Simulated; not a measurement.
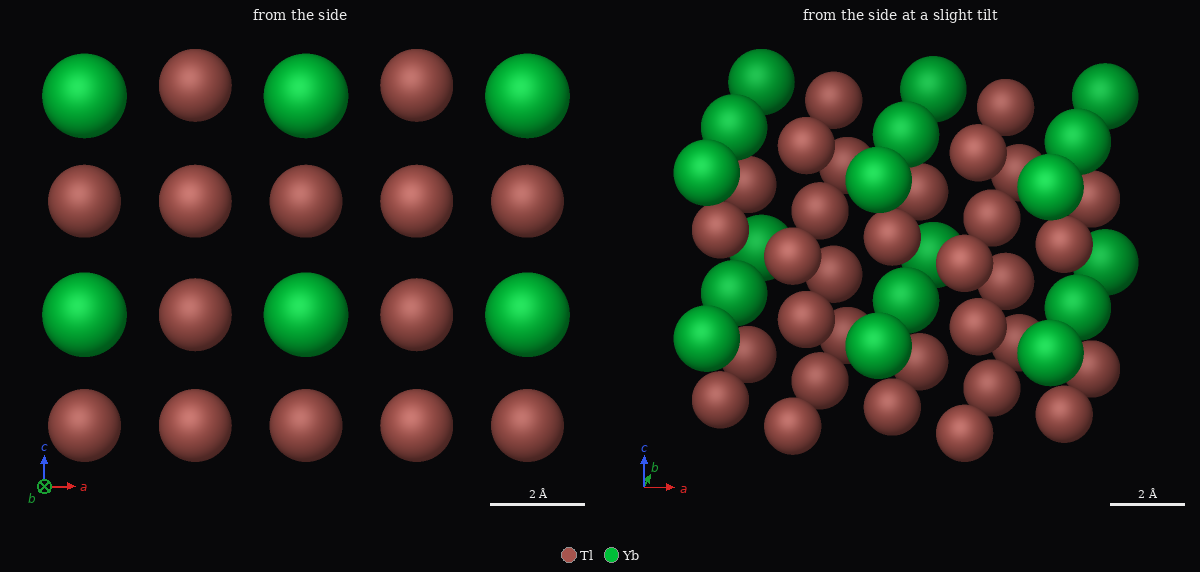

A spheres-only picture of a periodic slab, seen from the side and from the side at a slight tilt. The surface normal points up in side views; the vacuum is left out. 2×2 cells are drawn in the plane, with atoms at the edges repeated.

The cell holds 2 Yb, 6 Tl. The slab was cut from bulk YbTl3 (Pm-3m).

> Give the termination of both faces.

The top face ends in Tl and Yb, the bottom face in Tl. The faces differ, so the slab can carry a dipole.

> How far apart are the outermost atoms along the normal?

About 7 Å from the lowest to the highest atom.

> What is the stacking of atomic planes, top to bottom?

Four planes: YbTl / Tl / YbTl / Tl.

> Index the surface.

(1 0 0).

Electronic-structure method: DFT r2SCAN, scalar-relativistic, plane waves, PAW. Parameters: a basis cut at 500 eV, a 6×6×1 grid in reciprocal space, Gaussian smearing of 0.1 eV, no spin polarisation (a spin-restricted run, not always the ground state).

> Work functions?

3.32 eV at the top and 3.88 eV at the bottom.

The starting point was a structure type filled with these elements by a generator (whether the compound takes this form wasn't checked); a slab was cut from it. The atoms were relaxed in a fixed cell with DFT r2SCAN, scalar-relativistic, plane waves, PAW, but for four held in place.

The r2SCAN relaxation behind this (8 atoms in its input) took 1.9 min of wall time on 4 threads of Arm Neoverse V2, with a peak memory of 2.3 GiB. Command: `dft run input.yaml --threads 4 --pin off --max-ram 10240MiB --backend cpu --events-out ev --progress --plain --runs-dir out`. The host was shared, and the program was a development build.
